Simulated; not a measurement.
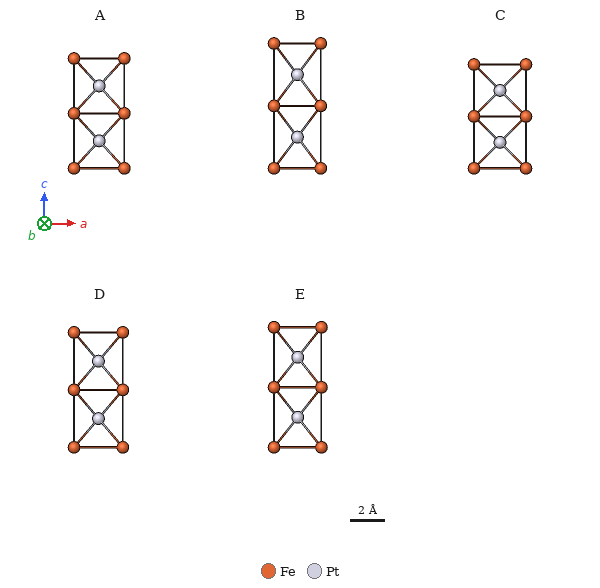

5 geometries from one relaxation of crystalline FePt (built on the CsCl (B2) type), in shuffled order. The picture is a ball-and-stick view of the cell of the calculation, seen along the b axis.

Case: antiferromagnetic, doubled cell, propagation vector (0, 0, 1/2).

Level of theory: DFT PBE, scalar-relativistic, plane waves, PAW. (plane-wave cutoff 420 eV; k-point mesh 14 × 14 × 7; occupations gaussian; smearing width 0.1 eV; collinear spin; cell and atoms relaxed; force threshold 0.01 eV/Å; at most 60 steps)

Order the frames from highest to lowest energy.

C, A, D, E, B. They are steps 0, 3, 4, 5, 13, at +0.515 eV per cell of the calculation, +0.401 eV per cell of the calculation, +0.219 eV per cell of the calculation, +78.1 meV per cell of the calculation relative to the last. The atoms keep their places relative to the cell (all moves are under 0.005 Å). The volume changes by −2.5 %, with a = b 3.059 → 2.755 Å (−9.9 %), c 6.119 → 7.355 Å (+20.2 %). Near-neighbour distances that change, for instance: Fe–Fe 3.059 → 2.755 Å, Pt–Pt 3.059 → 2.755 Å, Fe–Pt 2.649 → 2.679 Å. The space group (tolerance 0.01 Å) goes from Pm-3m (No. 221) to P4/mmm (No. 123). The energy falls by 0.515 eV per cell of the calculation in 10 accepted moves (13 points after the start). The pressure goes from −0.67 to −0.02 GPa. The line search rejected the trial step at point 6 of the run, counted from 0. The SCF was repeated twice at an unchanged geometry on a basis and grid sized afresh for the cell, which shifted the energy by 47.4 meV per cell of the calculation at most. The run took 6.9 min on 1 thread of Intel(R) Xeon(R) 6975P-C (Granite Rapids) (shared host), peak memory 0.79 GiB.
